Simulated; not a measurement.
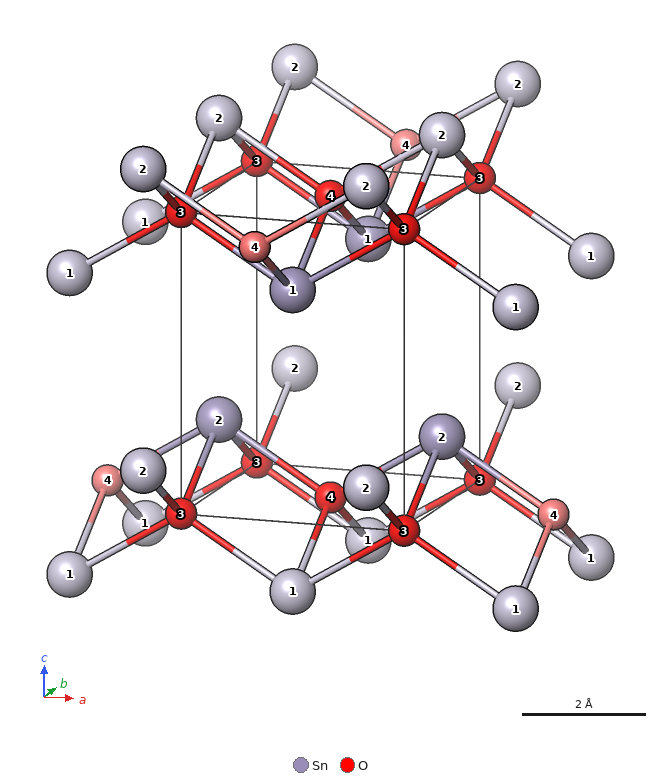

**Figure 1.** The structure (ball-and-stick view of the cell of the calculation, seen slightly off an axis; neighbours outside the cell are drawn fainter; atoms are numbered from 1 in the order of the input).

# SnO: band-structure calculation

System: SnO (Pmmn, 4 atoms in the cell).
Method: DFT PBEsol, scalar-relativistic, plane waves, PAW, no spin polarisation.

The structure was made by a generator, so it may or may not be a known phase. Figures and captions count atoms from 1; the log counts them from 0 in places.

## The input
```yaml
crystal:
  lattice:
    - [3.8527310652, 0.0, 0.0]
    - [0.0, 3.8833563885, 0.0]
    - [0.0, 0.0, 5.0692827818]
  atoms:
    - { symbol: Sn, position: [0.5, 0.0, 0.7713365271] }
    - { symbol: Sn, position: [0.0, 0.5, 0.2286634729] }
    - { symbol: O, position: [0.0, 0.0, 0.0014901711] }
    - { symbol: O, position: [0.5, 0.5, 0.9985098289] }
basis:
  ecutwfc: 420
kpoints:
  mp_grid: { grid: [10, 10, 8] }
  band_path:
    path:
      - [[0.0, 0.0, 0.0], [0.5, 0.0, 0.0], [0.5, 0.5, 0.0], [0.0, 0.5, 0.0], [0.0, 0.0, 0.0], [0.0, 0.0, 0.5], [0.5, 0.0, 0.5], [0.5, 0.5, 0.5], [0.0, 0.5, 0.5], [0.0, 0.0, 0.5]]
      - [[0.5, 0.0, 0.0], [0.5, 0.0, 0.5]]
      - [[0.0, 0.5, 0.0], [0.0, 0.5, 0.5]]
      - [[0.5, 0.5, 0.0], [0.5, 0.5, 0.5]]
    npoints: 14
hamiltonian:
  xc: pbesol
scf:
  occupations: { method: gaussian, width: 0.02 }
  n_extra_bands: 10
output:
  forces: true
  stress: true
  eigenvalues: true
  populations: true
  dos: { projected: true, de: 0.02, nscf_kmesh: { grid: [15, 15, 12] } }
  bader: true
  write_density: true
  write_potential: true
  elf: true
  volumetric_format: npy
```

Run as:
```bash
dft run input.yaml --threads 1 --pin off --max-ram 2560MiB --backend cpu --events-out ev --progress --plain --runs-dir out
```

## What the program printed
```
scf.n_extra_bands = 10 over 20 filled bands (N_el = 40.0): the run solves 30 bands
Engine: dft, x86_64-unknown-linux-gnu
Pseudopotentials: kind: paw
Pseudopotential: Sn, paw, valence charge 14, recommended cutoff 420 eV (normal), Sn.paw
Pseudopotential: O, paw, valence charge 6, recommended cutoff 420 eV (normal), O.paw
Functional definition: PBEsol
  exchange = pbesol_x
  correlation = pbesol_c
Crystal: 4 atoms, lattice volume = 75.844 Å³
Basis set: ecut = 420 eV, 1513 PW (Γ), exchange–correlation on 54×54×72 points (8 copies of the dense FFT grid, shifted against one another)
Bands: 30, of which v1, the nominal top of the filled ones, is band 20 counted from 1 (19 counted from 0)
Symmetry: 8 space group operations
Space group: Pmmn (ITA 59), of the structure as read, at distance tolerance 4.2e-5 Å
k-points: 180 of 800
Non-local potential: Sn, projectors of the file, l = 0: 2, l = 1: 2, l = 2: 2, l = 3: 2
Non-local potential: O, projectors of the file, l = 0: 2, l = 1: 2, l = 2: 1
PAW form: soft (Blöchl's): semilocal exchange-correlation on the pseudo side does not see the compensation charge
PAW frozen core: Sn, regenerated for the run's functional, and the local potential with it (the file was generated under x = pbe(κ = 0.804, μ = 0.2195149727645171), c = pbe(β = 0.06672455060314922))
PAW frozen core: O, regenerated for the run's functional, and the local potential with it (the file was generated under x = pbe(κ = 0.804, μ = 0.2195149727645171), c = pbe(β = 0.06672455060314922))
PAW one-centre angular grid: Sn, 590 points (default); XC on 64 Gauss nodes
PAW one-centre angular grid: O, 110 points (default); XC on 64 Gauss nodes
Initial density: superposition of atomic densities (neutral atoms: chi_scale 0, normalization atom), corrected by the library's trained network
Initial wavefunctions: pseudopotential atomic-orbital guess
Functional: x = pbesol(κ = 0.804, μ = 0.12345679012345678), c = pbesol(β = 0.046)
SCF iter   1: F=—  HF=-13021.382927 eV  |F-HF|=—  |Δ(HF+E_count)|=         —  Δρ=1.28e-2  dr2=1.06e-1  ethr=1.77e-3  ⟨swp⟩=6.6  Hψ=26738  notcnv=0  defer=42
preconditioner: auto → Resta (q_TF=auto, 2.452 Å⁻¹)  ε∞=2.7  [insulator: Δε(μ)=0.356 eV  Ē_g=20.874 eV  σ=0.020 eV  W_gap=1.00  n_scr=18 (ndim 8)  ℏωp=27.0 eV  f_vac=0.033  D(μ)=0.00/eV (n_scr^D=0)  ε∞_Penn≈2.7]
SCF iter   2: F=—  HF=-13021.362610 eV  |F-HF|=—  |Δ(HF+E_count)|=   2.03e-2  Δρ=5.50e-3  dr2=2.28e-2  ethr=2.65e-4  ⟨swp⟩=2.0  Hψ=9494  notcnv=0  defer=528
SCF iter   3: F=—  HF=-13021.357695 eV  |F-HF|=—  |Δ(HF+E_count)|=   4.91e-3  Δρ=1.01e-3  dr2=7.91e-4  ethr=5.71e-5  ⟨swp⟩=2.0  Hψ=7125  notcnv=0  defer=530
SCF iter   4: F=—  HF=-13021.357680 eV  |F-HF|=—  |Δ(HF+E_count)|=   1.49e-5  Δρ=2.73e-4  dr2=4.55e-5  ethr=1.98e-6  ⟨swp⟩=2.0  Hψ=9725  notcnv=0  defer=530
SCF iter   5: F=—  HF=-13021.357675 eV  |F-HF|=—  |Δ(HF+E_count)|=   5.95e-6  Δρ=1.07e-4  dr2=8.31e-6  ethr=1.14e-7  ⟨swp⟩=2.0  Hψ=8467  notcnv=0  defer=530
SCF iter   6: F=—  HF=-13021.357672 eV  |F-HF|=—  |Δ(HF+E_count)|=   2.60e-6  Δρ=2.82e-5  dr2=6.83e-7  ethr=2.08e-8  ⟨swp⟩=2.8  Hψ=8351  notcnv=0  defer=530
SCF iter   7: F=-13021.357672 eV  HF=-13021.357672 eV  |F-HF|=2.72e-8  |Δ(HF+E_count)|=   2.27e-7  Δρ=8.11e-6  dr2=6.21e-8  ethr=2.50e-10  ⟨swp⟩=13.9  Hψ=41599  notcnv=0
SCF 1 converged in 7 iterations: F = -13021.357672 eV  dr2 = 6.21e-8
  greatest PAW one-centre occupation: 0.994 electrons in one spin orbital (limit 2), on the Sn atom at site 1 (counted from 0), in its partial waves of l = 2
NSCF: frozen V_eff on 172 k-points
NSCF: frozen V_eff on 448 k-points
SCF converged after 7 iterations
Free energy (F): -13021.357672 eV
Harris-Foulkes:  -13021.357672 eV  (|F-HF|=2.72e-8)
Internal energy: -13021.357672 eV  (E = F + TS)
E sigma→0 (E₀):  -13021.357672 eV
Fermi energy:    8.792743 eV
--- Per-component energies (eV) ---
  E_band       = -227.732541
  E_kinetic    = 720.446718
  E_local      = -2898.174096  (includes V_loc(G=0)·N_el)
  E_nonlocal   = 35.890377
  E_hartree    = 1536.296228
  E_xc         = -903.429676
  E_vxc        = -379.613941  (∫ρ·V_xc dr)
  E_paw        = -8433.770671  (= ΣΔE_a)
  E_vpaw       = -778.879788  (= ΣTr[D̂ρ^β])
  E_aug_tail   = 0.004730  (compensation charges beyond the density's cutoff)
  E_ewald      = -3079.261539
  E_core_change = 0.640255  (= ΣΔE_core)
  E_smearing   = -0.000000  (= −TS)
  E_closure    = -0.000000  (closes the sum)
  Σ components = -13021.357672   (vs F -13021.357672, Δ=0.00e0)
--- Forces (eV/Å), atoms counted from 1 ---
  atom   1  Sn     0.00000000     0.00000000     0.29802808
  atom   2  Sn     0.00000000     0.00000000    -0.29802808
  atom   3  O      0.00000000     0.00000000    -0.00441529
  atom   4  O      0.00000000     0.00000000     0.00441529
  max |Σ_I F_I| component: 0.00e0 eV/Å
--- Stress (GPa, compression-positive) ---
       -3.945790       0.000000       0.000000
        0.000000      -4.005445       0.000000
        0.000000       0.000000      -3.171274
  P = ⅓ Tr σ = -3.7075 GPa (-37.075 kbar)
--- Band table (eV; the first three rows and the last of 180) ---
  k-point 0: bands = ["-13.0847", "-12.7171", "-12.7082", "-12.7081", "-12.6783", "-12.6599", "-12.6338", "-12.6212", "-12.6067", "-12.6048", "-11.0520", "-8.6209", "1.1640", "2.3516", "2.6960", "2.7500", "5.4226", "5.6911", "5.7007", "8.5550", "10.4363", "12.5442", "13.4168", "13.5209", "13.9857", "14.0649", "15.4517", "15.9363", "18.7028", "20.8599"]
  k-point 1: bands = ["-13.0833", "-12.7184", "-12.7058", "-12.7057", "-12.6772", "-12.6586", "-12.6349", "-12.6225", "-12.6093", "-12.6074", "-11.0486", "-8.6209", "0.8399", "2.7074", "2.7613", "2.8143", "5.4148", "5.6899", "5.6988", "8.3968", "10.3109", "12.6378", "12.8826", "12.9835", "14.6023", "14.6819", "15.3352", "16.0437", "19.2500", "20.8924"]
  k-point 2: bands = ["-13.0801", "-12.7217", "-12.6994", "-12.6994", "-12.6744", "-12.6549", "-12.6377", "-12.6259", "-12.6161", "-12.6144", "-11.0405", "-8.6210", "0.3831", "2.7354", "2.7884", "3.6737", "5.3970", "5.6857", "5.6937", "7.8894", "10.1764", "12.2972", "12.3997", "12.6236", "15.3992", "15.4141", "15.4685", "16.3328", "20.4431", "20.9776"]
  k-point 179: bands = ["-12.9994", "-12.9994", "-12.6879", "-12.6879", "-12.6618", "-12.6618", "-12.6233", "-12.6233", "-12.5993", "-12.5993", "-9.4639", "-9.4639", "-0.0248", "-0.0248", "3.4635", "3.4635", "6.1979", "6.1979", "6.3472", "6.3472", "11.1506", "11.1506", "12.2496", "12.2496", "14.0186", "14.0186", "18.0175", "18.0175", "21.5614", "21.5614"]
--- Löwdin populations: 4 sites ---
  site symbol       q [e]
     0     Sn     13.1961
     1     Sn     13.1961
     2      O      6.7358
     3      O      6.7358
  spilling = 0.003404 (of n_electrons = 40.000000)
--- Bader charges: 4 sites ---
  site symbol  charge [e]  shift [e]
     0     Sn      1.2510     0.0019
     1     Sn      1.2510     0.0019
     2      O     -1.2510     0.0019
     3      O     -1.2510     0.0019
  estimated error of the sums over rays = 4.0e-4 e
```

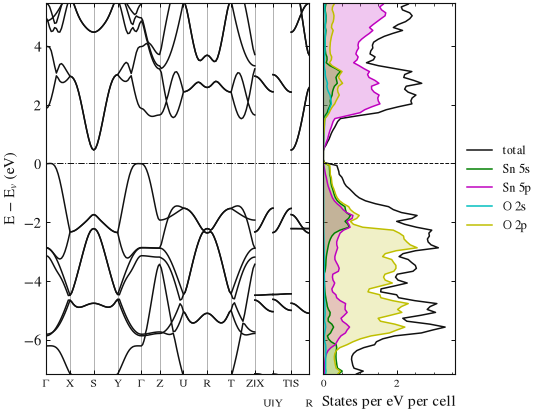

**Figure 2.** Band structure along Γ–X–S–Y–Γ–Z–U–R–T–Z|X–U|Y–T|S–R and density of states (projected on Löwdin-orthogonalised atomic shells), with energies from the valence-band top. There is a gap of 0.46 eV on this path, indirect, from between Γ and X to S.

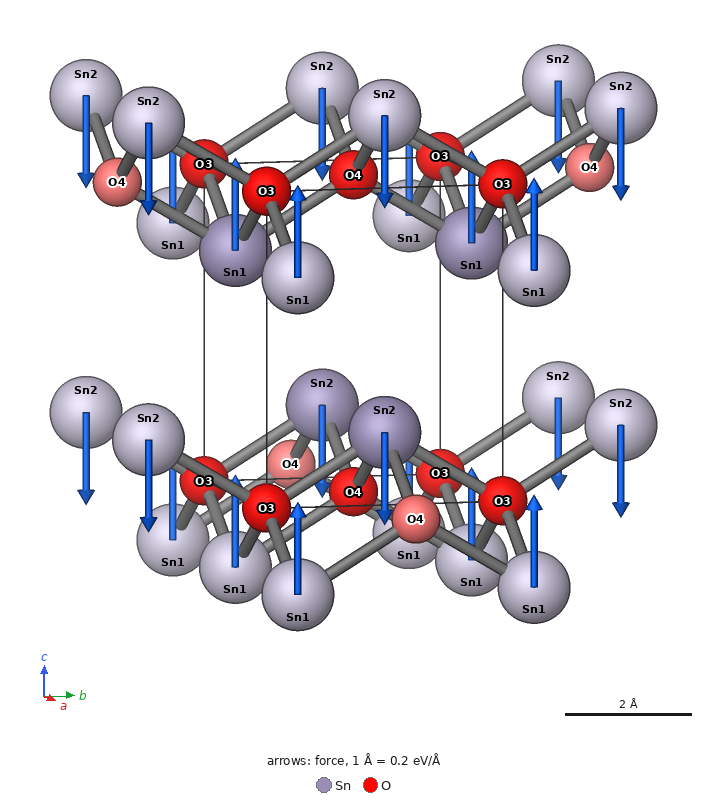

**Figure 3.** Forces on the atoms as blue arrows (ball-and-stick view of the cell of the calculation, seen slightly off an axis; neighbours outside the cell are drawn fainter; atoms are numbered from 1 in the order of the input); the smallest are left out. The largest act on Sn1, Sn2 (0.30 eV/Å). The geometry is not a stationary point of this energy.

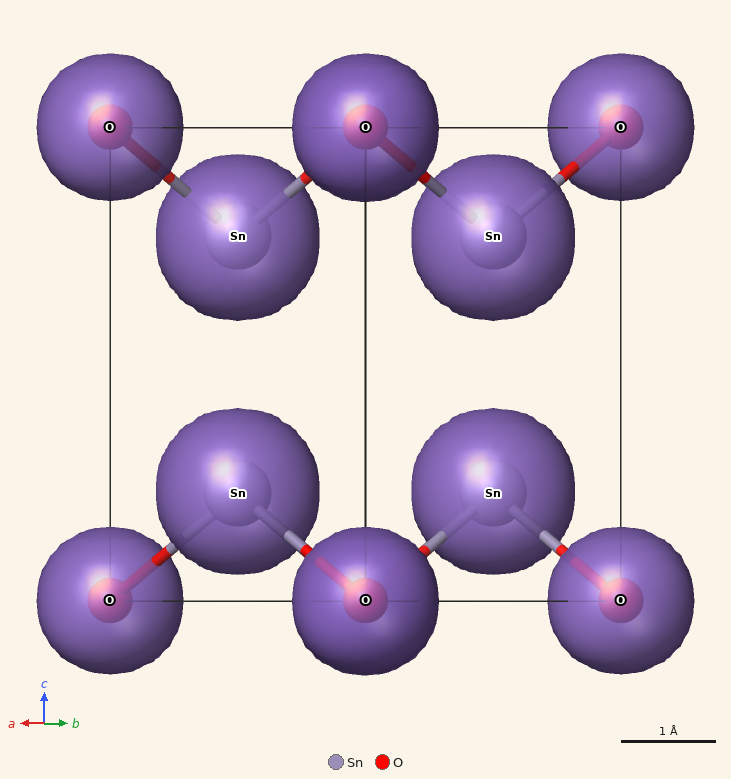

**Figure 4.** Isosurface of the valence charge density (pseudo) at 0.8 e/Å³ (purple), seen along [110]. Sticks mark near contacts. The outline is the cell set on symmetry axes. At this value the density breaks into separate islands; it holds about 70 % of the electrons treated as valence (semicore included). It is pinched off along the Sn–O (2.25 Å) contacts. On the grid the lowest density along these lines, outside the cores, is 0.45 e/Å³ (Sn–O, 2.25 Å). The fields are those of the smooth PAW valence density.

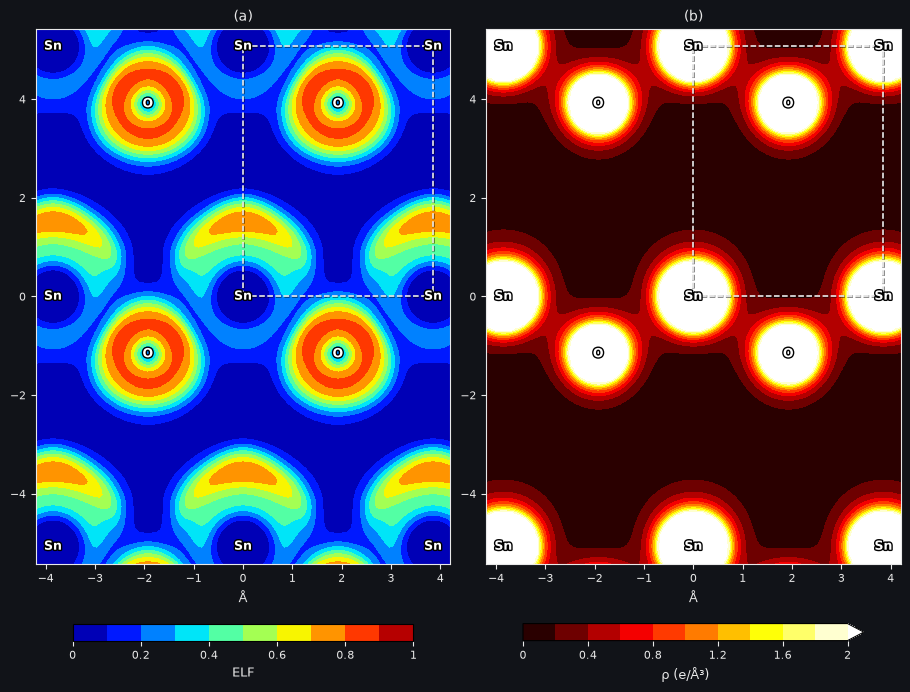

**Figure 5.** (a) electron localisation function; (b) valence charge density (pseudo) on the (010) plane of the conventional cell. Sn–O (2.25 Å): the density is about 0.45 e/Å³ at the midpoint; the ELF is about 0.20 at the midpoint. Away from the nuclei the density in this plane falls to 0.02 e/Å³ at its lowest.

## Summary

```json
{"quantity": "outcome", "value": "converged"}
{"quantity": "space group (tolerance 0.01 Å)", "value": "Pmmn (59)"}
{"quantity": "electrons treated", "value": "40"}
{"quantity": "free energy", "value": "−13021.3577 eV"}
{"quantity": "Fermi energy", "value": "8.793 eV"}
{"quantity": "gap on the k-point mesh", "value": "0.46 eV"}
{"quantity": "gap on the band path", "value": "0.46 eV"}
{"quantity": "pressure", "value": "−3.71 GPa"}
{"quantity": "largest force (length of the vector)", "value": "0.298 eV/Å"}
{"quantity": "hardware", "value": "1 thread of Intel Xeon (Granite Rapids), 12 GiB of memory available, shared host"}
{"quantity": "wall time", "value": "52 s"}
{"quantity": "peak memory", "value": "0.8 GiB"}
```
